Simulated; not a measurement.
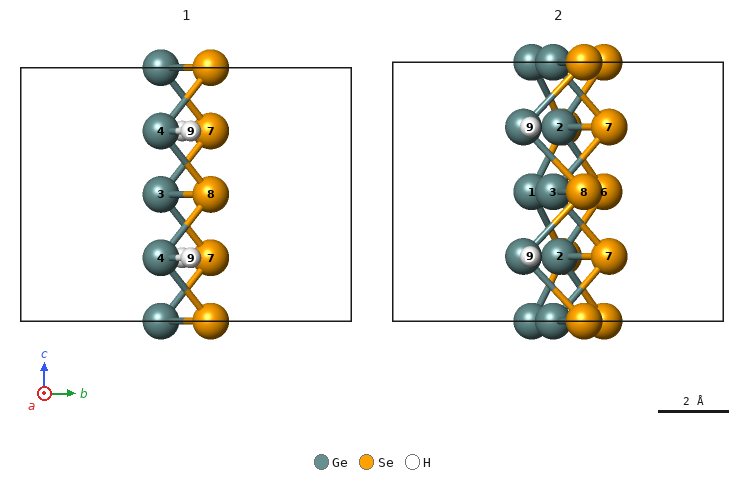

Two geometries of a wire of composition Ge2HSe2, drawn at one scale. One is the start of a relaxation, the other its converged end. The picture is a ball-and-stick view of the 2 repeat of the cell, with the vacuum cut short, seen along the a axis.

Theory: DFT PBE, scalar-relativistic, plane waves, PAW. (plane-wave cutoff 420 eV; k-point mesh 1 × 1 × 15; occupations gaussian; smearing width 0.05 eV; no spin polarisation; cell relaxed at fixed a, b, alpha, beta, gamma; force threshold 0.02 eV/Å; at most 45 steps)

**Which geometry has the lower energy?**

Structure 2 is the relaxed one. Case: zigzag ribbon, 4 formula units a period, edges capped with H. The largest move relative to the centre of the atoms is that of an H atom, 1.10 Å. Largest moves by element: H 1.10 Å, Ge 0.81 Å, Se 0.76 Å. Along the periodic axis the drawn cell goes c 7.339 → 7.493 Å (+2.1 %). Near-neighbour distances that change, for instance: Ge–Se 2.563 → 2.470 Å, Ge–Se 2.563 → 2.629 Å, Ge–H 1.540 → 1.599 Å, Ge–Se 2.563 → 2.608 Å. Among the angles between lasting bonds that change: Ge–Se–Ge 91.4° → 81.4°, Ge–Se–Ge 91.4° → 85.1°, Se–Ge–Se 91.4° → 96.4°. Over 21 accepted moves (25 points after the start) the energy falls by 0.211 eV per cell of the calculation. The largest force component goes from 0.88 to 0.0058 eV/Å. The line search rejected the trial steps at points 17, 19, 21 of the run, counted from 0. At 1 point the geometry stayed and the basis and grid were re-selected for the new cell (energy shift of 1.0 meV per cell of the calculation at most each time). Cost: 8.6 min on 4 threads of Intel(R) Xeon(R) Platinum 8259CL CPU @ 2.50GHz (Skylake/Cascade Lake), on a shared host, peak memory 1.9 GiB.
